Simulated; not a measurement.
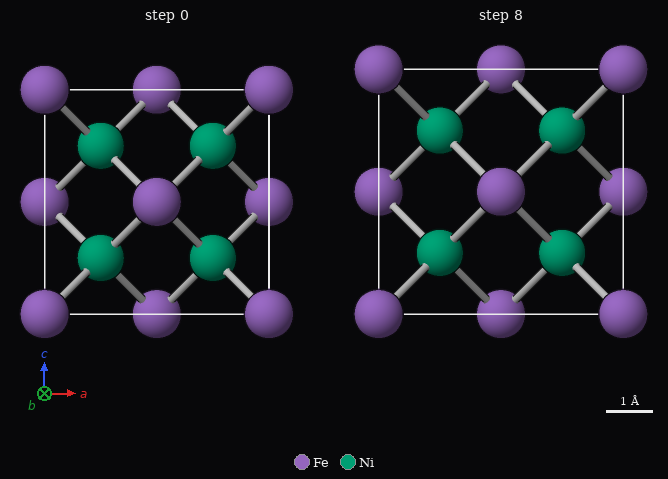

The structure of solid FeNi$_{2}$ (a generated structure, set up in Fm-3m) (coarse preliminary run) before (left) and after (right) a relaxation, at one scale.

Style: ball-and-stick. Shown: the conventional cell (4 times the calculation's cell), along the b axis. Lengths and directions refer to the drawn axes.

Method: DFT PBE, scalar-relativistic, plane waves, PAW.

The input:
```yaml
crystal:
  lattice:
    - [0.0, 2.48168744, 2.48168744]
    - [2.48168744, 0.0, 2.48168744]
    - [2.48168744, 2.48168744, 0.0]
  atoms:
    - { symbol: Fe, position: [0.0, 0.0, 0.0], spin: 4.0 }
    - { symbol: Ni, position: [0.25, 0.25, 0.25], spin: 2.0 }
    - { symbol: Ni, position: [0.75, 0.75, 0.75], spin: 2.0 }
basis:
  ecutwfc: 420
kpoints:
  mp_grid: { grid: [6, 6, 6] }
hamiltonian:
  xc: pbe
scf:
  occupations: { method: gaussian, width: 0.1 }
  lower_state_search: "off"
output:
  forces: true
  stress: true
  eigenvalues: true
  populations: true
magnetization:
  spin_polarized: true
relax:
  adjacent_minimum: "off"
  f_tol: 0.04
  max_steps: 70
  cell: { stress_tol: 0.4 }
```

Command:
```bash
dft run input.yaml --threads 1 --pin off --max-ram 2560MiB --backend cpu --events-out ev --progress --plain --runs-dir out
```

**What changed between the two?**

The energy falls by 1.542 eV per cell of the calculation in 6 accepted moves (8 points after the start). All forces vanish by symmetry, so only the cell relaxes. The pressure goes from 70.14 to 0.01 GPa. The SCF was repeated twice at an unchanged geometry on a basis and grid sized afresh for the cell, which shifted the energy by 40.8 meV per cell of the calculation at most. The atoms keep their places relative to the cell (all moves are under 0.005 Å). The volume changes by +29.8 %, with a = b = c 4.963 → 5.414 Å (+9.1 %). Some distances before and after: Fe1–Ni2 2.149 → 2.344 Å. The space group stays Fm-3m (No. 225). The run took 22 s on 1 thread of Arm Neoverse V2, on a shared host, peak memory 0.33 GiB.
